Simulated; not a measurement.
```yaml
crystal:
  lattice:
    - [7.57638, 0.00000, 0.00000]
    - [0.00000, 0.00000, -7.57638]
    - [0.00000, 7.57638, 0.00000]
  atoms:
    - { symbol: Sb, position: [0.50000, 0.50000, 0.00000] }
    - { symbol: Sb, position: [0.00000, 0.50000, 0.50000] }
    - { symbol: Sb, position: [0.00000, 0.00000, 0.00000] }
    - { symbol: Sb, position: [0.50000, 0.00000, 0.50000] }
    - { symbol: S, position: [0.75000, 0.75000, 0.25000] }
    - { symbol: S, position: [0.25000, 0.75000, 0.75000] }
    - { symbol: S, position: [0.25000, 0.25000, 0.25000] }
    - { symbol: S, position: [0.75000, 0.25000, 0.75000] }
    - { symbol: S, position: [0.11762, 0.61762, 0.11762] }
    - { symbol: S, position: [0.61762, 0.61762, 0.61762] }
    - { symbol: S, position: [0.61762, 0.11762, 0.11762] }
    - { symbol: S, position: [0.11762, 0.11762, 0.61762] }
    - { symbol: S, position: [0.11762, 0.88238, 0.38238] }
    - { symbol: S, position: [0.61762, 0.88238, 0.88238] }
    - { symbol: S, position: [0.61762, 0.38238, 0.38238] }
    - { symbol: S, position: [0.11762, 0.38238, 0.88238] }
    - { symbol: S, position: [0.38238, 0.61762, 0.38238] }
    - { symbol: S, position: [0.88238, 0.61762, 0.88238] }
    - { symbol: S, position: [0.88238, 0.11762, 0.38238] }
    - { symbol: S, position: [0.38238, 0.11762, 0.88238] }
    - { symbol: S, position: [0.38238, 0.88238, 0.11762] }
    - { symbol: S, position: [0.88238, 0.88238, 0.61762] }
    - { symbol: S, position: [0.88238, 0.38238, 0.11762] }
    - { symbol: S, position: [0.38238, 0.38238, 0.61762] }
```

Space group F-43m; a structure generated by program, which may or may not match a known phase; computed without spin polarisation.

Computed with an electronic-structure code, DFT PBE, scalar-relativistic, plane waves, PAW.

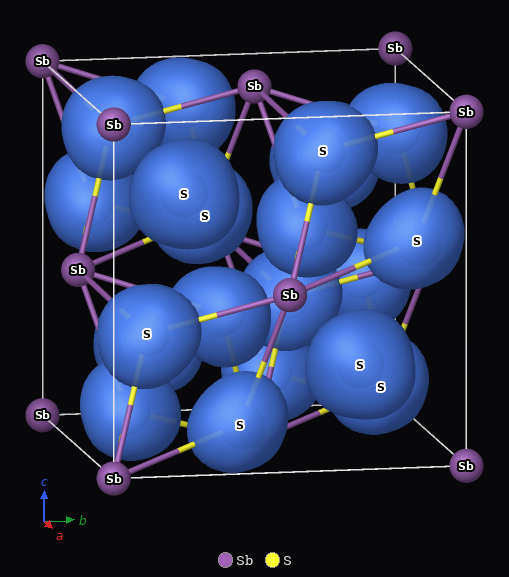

SbS5. Isosurface of the ELF at 0.65 (blue), seen slightly off an axis. Core shells and regions of very low density are left out. Sticks mark near contacts.

Core electrons are frozen (PAW), and the valence fields are smoothed inside the atomic spheres.

Question: Identify the bonds, lone pairs and shells in this picture.

Answer: At this value the surface marks out 20 regions wrapped around S (the valence shell of each), counted in one cell of 24 atoms. Any copies at cell faces, edges or corners count once.

Values along some short contacts:
Sb–S (3.16 Å): the ELF is about 0.20 at the midpoint (no localised pair shows between them).

Question: Metal or insulator at this level of theory?

Answer: It is metallic or semimetallic at this level of theory: no gap opens.

The PBE cell relaxation behind this (6 atoms in its input) took 2.1 min on one thread of AMD EPYC (Zen 3), with a peak memory of 0.42 GiB. Command: `dft run input.yaml --threads 1 --pin off --max-ram 2560MiB --backend cpu --events-out ev --progress --plain --runs-dir out`. The host was shared with other jobs. The program was a development build.
